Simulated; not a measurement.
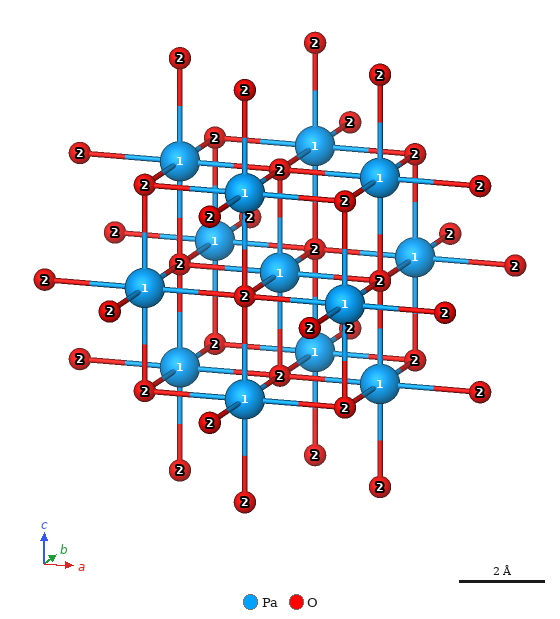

The starting point is a crystal of PaO (built on the rocksalt type). The picture is a ball-and-stick view of the conventional cell (4 times the calculation's cell), seen slightly off an axis. Lengths and directions refer to the drawn axes.

All numbers below come from DFT PBE+U, spin-orbit coupling, plane waves, PAW. Settings: plane-wave cutoff 420 eV; k-point mesh 10 × 10 × 10; occupations gaussian; smearing width 0.05 eV; U Pa 3.0 eV; spin-orbit.

Change: All lengths are scaled by −0.7 % (volume −2.0 %), the atoms keeping their fractional coordinates. No relaxation follows.

Input file:
```yaml
crystal:
  lattice:
    - [0.0, 2.5035645866, 2.5035645866]
    - [2.5035645866, 0.0, 2.5035645866]
    - [2.5035645866, 2.5035645866, 0.0]
  atoms:
    - { symbol: Pa, position: [0.5, 0.5, 0.5], spin: 0.11, spin_axis: [0.0, 0.0, 1.0] }
    - { symbol: O, position: [0.0, 0.0, 0.0] }
basis:
  ecutwfc: 420
  ecutrho_ratio: 4
kpoints:
  mp_grid: { grid: [10, 10, 10] }
hamiltonian:
  xc: pbe
  hubbard:
    sites:
      - { species: Pa, l: f, u_eff: 3.0, starting_ns: start.occupation_matrices }
    ns_hold: { iters: 6 }
scf:
  occupations: { method: gaussian, width: 0.05 }
  lower_state_search: "off"
output:
  forces: true
  stress: true
  eigenvalues: true
  populations: true
  hubbard: { sites: [{ species: Pa, l: f }] }
magnetization:
  noncollinear: true
  spin_orbit: true
```

Run as
```bash
dft run input.yaml --threads 4 --pin off --max-ram 6144MiB --backend cpu --events-out ev --progress --plain --runs-dir out
```

Predict the response.

Among the bonded contacts that change: O–Pa 2.520 → 2.504 Å. The space group stays Fm-3m (No. 225). Energy change: +3.4 meV per atom. The pressure goes from 0.0 to 3.3 GPa. The principal stresses (compression positive) are 3.8 GPa along c and 3.1 GPa across it. All forces vanish by symmetry. The absolute magnetisation stays at 1.02 μB per cell.

Of two timed runs behind this (PBE+U single point with spin-orbit coupling; inputs of 2 atoms), the shorter took 47 s of wall time and the longer 59 s, on 4 threads (processor not recorded). The program was a development build.
